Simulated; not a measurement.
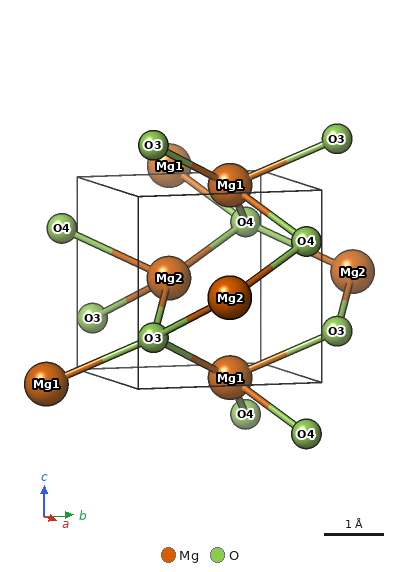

Starting structure of solid MgO (a generated structure, set up in C222_1) (coarse preliminary run). Style: ball-and-stick. Shown: the cell of the calculation, slightly off an axis.

Theory: DFT PBE, scalar-relativistic, plane waves, PAW.

Input
```yaml
crystal:
  lattice:
    - [2.35114812, -2.35114812, 0.0]
    - [2.35114812, 2.35114812, 0.0]
    - [0.0, 0.0, 3.32502556]
  atoms:
    - { symbol: Mg, position: [0.625, 0.625, 0.0] }
    - { symbol: Mg, position: [0.375, 0.375, 0.5] }
    - { symbol: O, position: [0.875, 0.125, 0.25] }
    - { symbol: O, position: [0.125, 0.875, 0.75] }
basis:
  ecutwfc: 420
kpoints:
  mp_grid: { grid: [6, 6, 6] }
hamiltonian:
  xc: pbe
scf:
  occupations: { method: gaussian, width: 0.1 }
  lower_state_search: "off"
output:
  forces: true
  stress: true
  eigenvalues: true
relax:
  adjacent_minimum: "off"
  f_tol: 0.04
  max_steps: 70
  cell: { stress_tol: 0.4 }
```

Launched with:
```bash
dft run input.yaml --threads 1 --pin off --max-ram 2560MiB --backend cpu --events-out ev --progress --plain --runs-dir out
```

What does the optimiser find from here?

The largest moves relative to the cell, 0.57 Å, are those of Mg1, Mg2, O3 and O4. Mg2 goes along [−1 −1 0]. By element the largest moves are Mg 0.57 Å, O 0.57 Å. The volume changes by +33.3 %, with a = b 3.325 → 3.260 Å (−2.0 %), c 3.325 → 4.611 Å (+38.7 %). Some distances before and after: Mg1–Mg2 2.036 → 3.256 Å, Mg1–O3 2.036 → 1.997 Å. Bond angles that change, for instance: Mg1–O3–Mg2 60.0° → 109.3°, O3–Mg1–O4 60.0° → 109.3°, O3–Mg1–O4 146.4° → 109.7°. The space group, which depends on the tolerance, stays C222_1 (No. 20). Over 13 accepted moves (17 points after the start) the energy falls by 9.170 eV per cell of the calculation. Largest force component: 7.6 eV/Å at the start, 0.015 eV/Å at the end. The pressure goes from 48.61 to 0.12 GPa. At 4 points the geometry stayed and the basis and grid were re-selected for the new cell (energy shift of 0.112 eV per cell of the calculation at most each time). The run took 59 s on 1 thread of Intel(R) Xeon(R) Platinum 8375C CPU @ 2.90GHz (Ice Lake), on a shared host, peak memory 0.38 GiB.

The structure at the end:

```xyz
4
Lattice="2.3054 -2.3051 0.0000 2.3054 2.3051 0.0000 0.0000 0.0000 4.6113" Properties=species:S:1:pos:R:3 pbc="T T T"
Mg    3.4551    0.0000    4.6113
Mg    1.1556    0.0000    2.3057
O     2.3054   -1.1555    1.1528
O     2.3054    1.1555    3.4585
```

After the run, drawn alike:

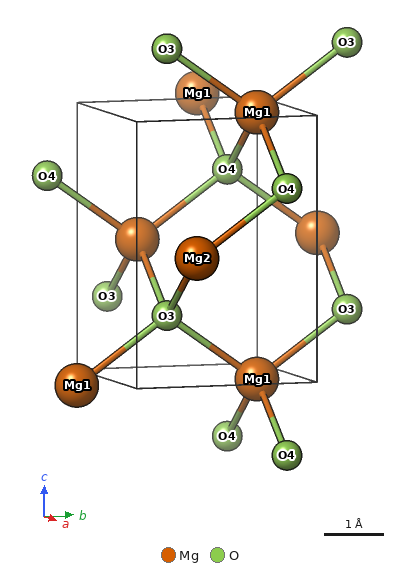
